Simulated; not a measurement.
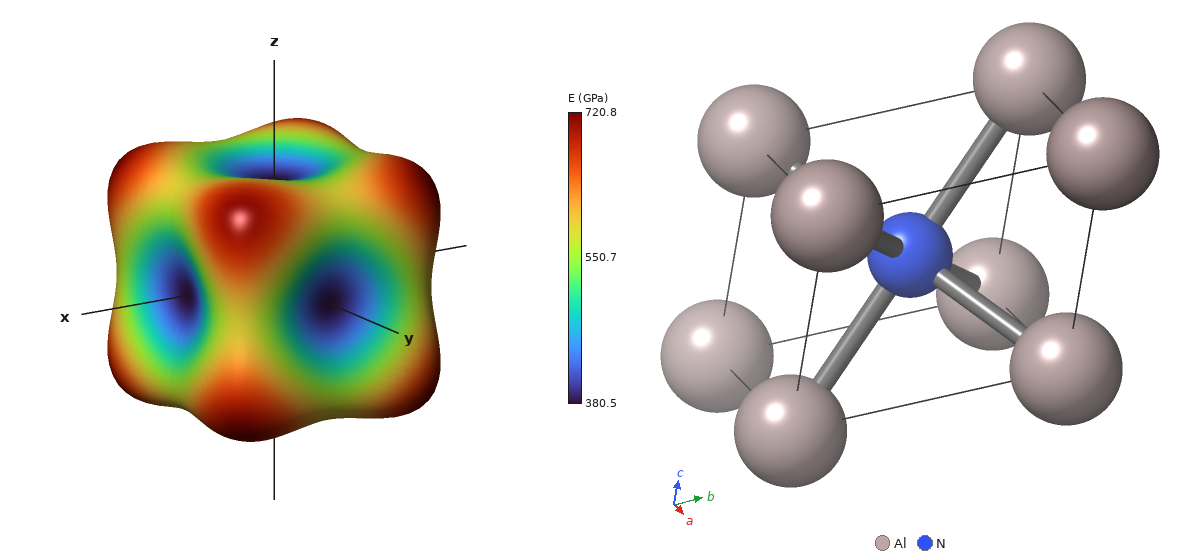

The figure shows the Young's modulus as a surface whose radius and colour give its value in each direction for AlN, space group Fm-3m (No. 225) (cell built by us, not taken from a database). The cell is drawn beside the plot.

Structure:
```yaml
crystal:
  lattice:
    - [0.00000, 2.01480, 2.01480]
    - [2.01480, 0.00000, 2.01480]
    - [2.01480, 2.01480, 0.00000]
  atoms:
    - { symbol: Al, position: [0.00000, 0.00000, 0.00000] }
    - { symbol: N, position: [0.50000, 0.50000, 0.50000] }
```

Computed with an electronic-structure code: elastic stress-strain coefficients at zero temperature from small strains of the given cell, Voigt order xx yy zz yz xz xy, Cartesian axes of the cell vectors; plane waves with PAW datasets, Γ-centred k mesh. Level: HSE06, no spin polarisation.

```
         setting    value
     wave cutoff   420 eV
          k mesh    8×8×8
     occupations    fixed
            ions  relaxed
strain amplitude    0.002
```

**How anisotropic is Young's modulus?**

Over all directions E runs from 380 to 721 GPa, a ratio of 1.89.

**What is E along the Cartesian axes and along their diagonal?**

E is 380 GPa along x, y and z alike, and 721 GPa along the body diagonal x + y + z.

The HSE06 elastic-constant run behind this (2 atoms in its input) needed 17 s of wall time on 4 threads of Intel Xeon 6975P-C (Granite Rapids), with a peak memory of 1 GiB. Command: `dft run input.yaml --threads 4 --pin off --max-ram 12288MiB --backend cpu --events-out ev --progress --plain --runs-dir out`. The host was shared, and the program was a development build.
